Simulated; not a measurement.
Structure data:

```cif
data_structure
_symmetry_space_group_name_H-M 'P 1'
_symmetry_Int_Tables_number 1
_cell_length_a 3.1371
_cell_length_b 5.3271
_cell_length_c 5.9218
_cell_angle_alpha 116.683
_cell_angle_beta 104.320
_cell_angle_gamma 90.311
_cell_volume 84.90
loop_
_atom_site_label
_atom_site_type_symbol
_atom_site_symmetry_multiplicity
_atom_site_Wyckoff_symbol
_atom_site_fract_x
_atom_site_fract_y
_atom_site_fract_z
_atom_site_occupancy
Ga1 Ga 1 a 0.00000 0.00000 0.00000 1
Ga2 Ga 1 a 0.47117 0.49405 0.00030 1
Ga3 Ga 1 a 0.22145 0.88490 0.50218 1
Ga4 Ga 1 a 0.72518 0.40258 0.49657 1
N1 N 1 a 0.64468 0.67963 0.38066 1
N2 N 1 a 0.17204 0.16523 0.36372 1
N3 N 1 a 0.94880 0.58788 0.88507 1
N4 N 1 a 0.41322 0.09317 0.88574 1
```

> Summarise the structure in words.

The solid is GaN. Symmetry: P1 (translations only). It is a distorted form of a primitive hexagonal structure, space group P6_3mc (No. 186) within 0.25 Å: wurtzite. The cell comprises 4 formula units: 4 Ga, 4 N. Ga is surrounded by four N in a distorted tetrahedral arrangement at 1.76 to 1.99 Å. The coordination shell of N holds four Ga in a distorted tetrahedral arrangement at 1.76 to 1.99 Å. The bonds build a three-dimensional framework.

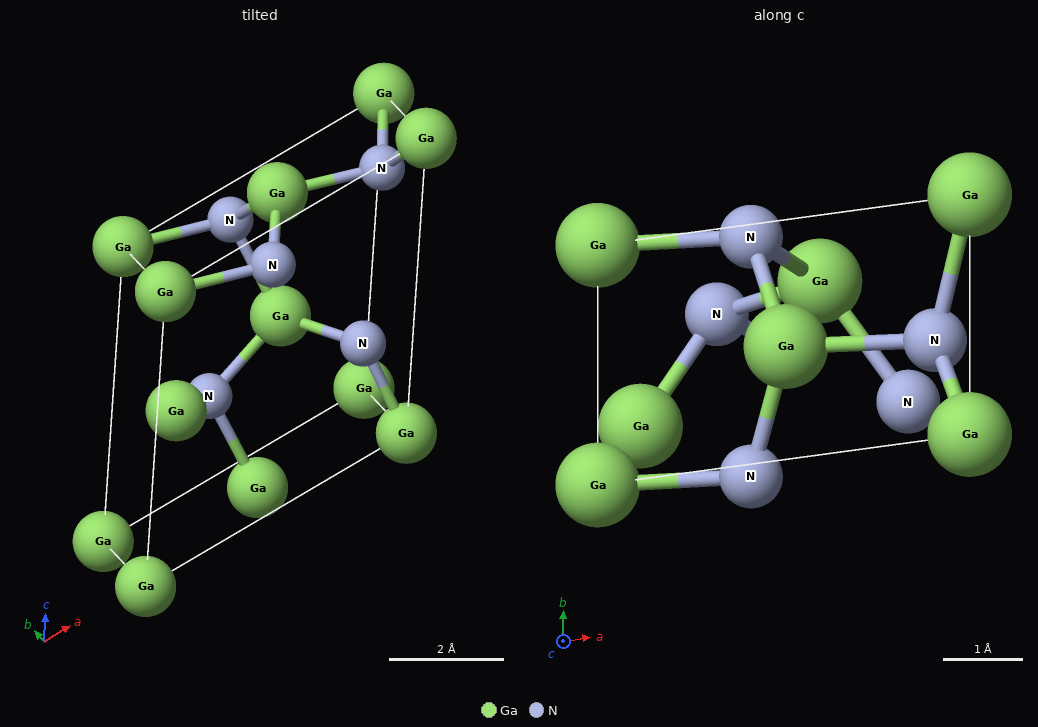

Crystal structure, ball-and-stick style, seen slightly off an axis and along the c axis. The parallelepiped is the unit cell.

Shown is a known structure type with the cell strained and the atoms shaken on purpose, as it stood before any relaxation. An electronic-structure calculation with the program was run on it.

At this level of theory the cell isn't at rest (compressed, at 18 GPa and force components up to 2.9 eV/Å), so its distances can differ from those at equilibrium, the more so the softer the solid.

Time and hardware: the run behind this (8 atoms in its input) took 2.3 min of wall time on 2 threads (processor not recorded). Command: `dft run input.yaml --threads 2 --pin off --max-ram 2560MiB --backend cpu --events-out ev --progress --plain --runs-dir out`. The program was a development build.
